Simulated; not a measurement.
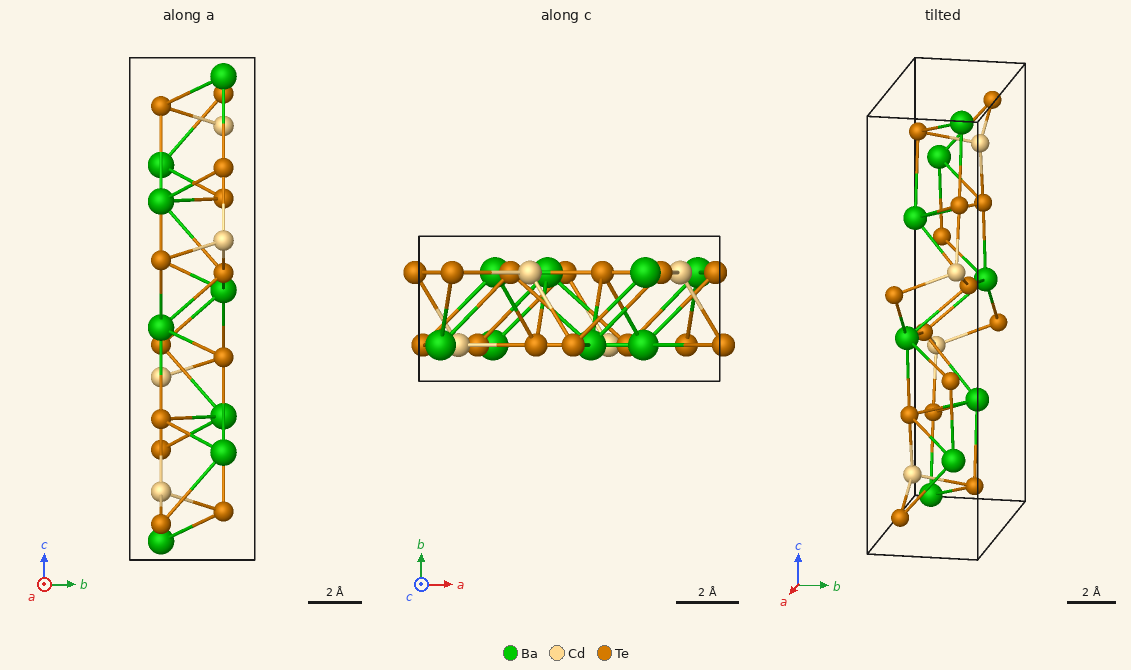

The image is a ball-and-stick drawing of a crystal, viewed along the a axis, along the c axis and slightly off an axis. The frame is the conventional unit cell; atoms at its boundary are shown with their periodic copies.

Cell dimensions are a = 9.84 Å, b = 4.75 Å, c = 19.10 Å, α = 90.00°, β = 90.00°, γ = 90.00°.

Formula?

Ba2CdTe3. The cell holds 8 Ba, 4 Cd, 12 Te, counting shared atoms by their share.

How far does the bonding extend?

With all bonds counted the structure is a three-dimensional framework. Leaving out the bonds to Ba, what remains is CdTe3 chains along [010].

The cell started as a structure as deposited in the Crystallography Open Database. Earlier steps of the study may have refined or changed the cell and positions. The program was used for an electronic-structure calculation on it.

Run time: the run behind this (24 atoms in its input) needed 2.5 min of wall time on 4 threads of Arm Neoverse V2. The host was shared, so the time is rough. The program was a development build.
